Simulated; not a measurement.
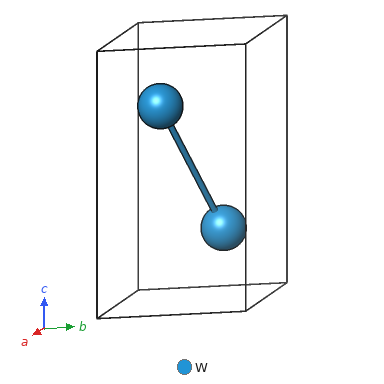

System: W, space group P6_3/mmc (No. 194). The picture shows the conventional cell.

Starting cell:
```
W
1.0
     2.75287    0.00000    0.00000
    -1.37643    2.38405    0.00000
     0.00000    0.00000    4.89229
W
2
Cartesian
  0.0000 1.5894 1.2231
  1.3764 0.7947 3.6692
```

Computed with an electronic-structure code: plane-wave DFT, scalar-relativistic PAW made under PBE with cores redone for the functional, no dispersion; the given relaxed cell is scaled uniformly, energy at zero smearing counts from the unscaled cell, pressure at the given Fermi-Dirac smearing is positive in compression. Level: PBEsol, no spin polarisation.

wave cutoff 420 eV; smearing width 0.1 eV; k mesh 15×15×7.

V(given) is 16.05 Å³/atom.

Describe the result: the energy change per atom and pressure against V/V(given). The V/V(given) takes the values 0.88, 0.92, 0.96, 1.00, 1.04, 1.08, 1.12.

A third-order Birch–Murnaghan fit gives V0 = 16.04 Å³/atom, B0 = 298 GPa and B′ = 4.0. The energy change per atom is 262 meV at V/V(given) 0.88 and 180 meV at 1.12; the lowest computed point is at V/V(given) 1.00 (0 meV). The pressure falls from 49.04 GPa at V/V(given) 0.88 to −26.85 GPa at 1.12, and changes sign near 1.00.

```csv
V/V(given),energy change per atom (meV),pressure (GPa)
0.88,262,49.04
0.92,108,29.25
0.96,24,13.11
1.00,0,-0.09
1.04,23,-10.87
1.08,86,-19.68
1.12,180,-26.85
```

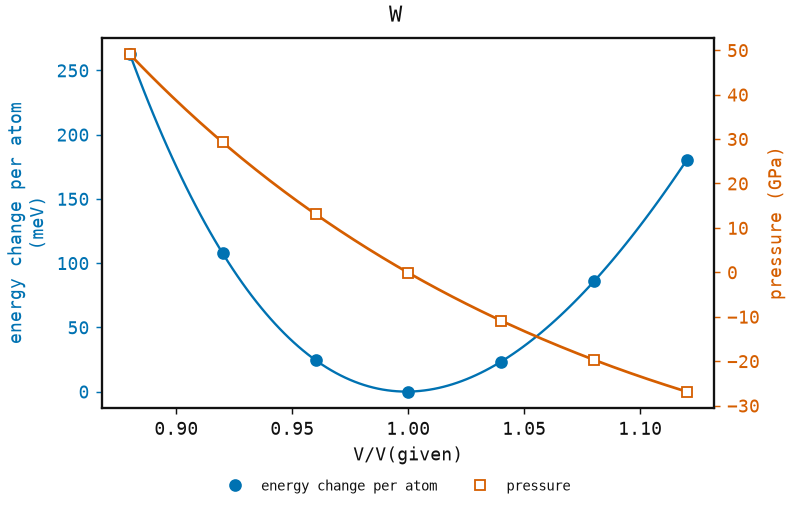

Cost: 7 timed runs behind this (PBEsol equation of state; inputs of 2 atoms) took 1.3 to 2.3 s of wall time each (median 1.9 s), on 2 threads of Arm Neoverse V1. The hosts were shared, so the times are rough. The program was a development build.
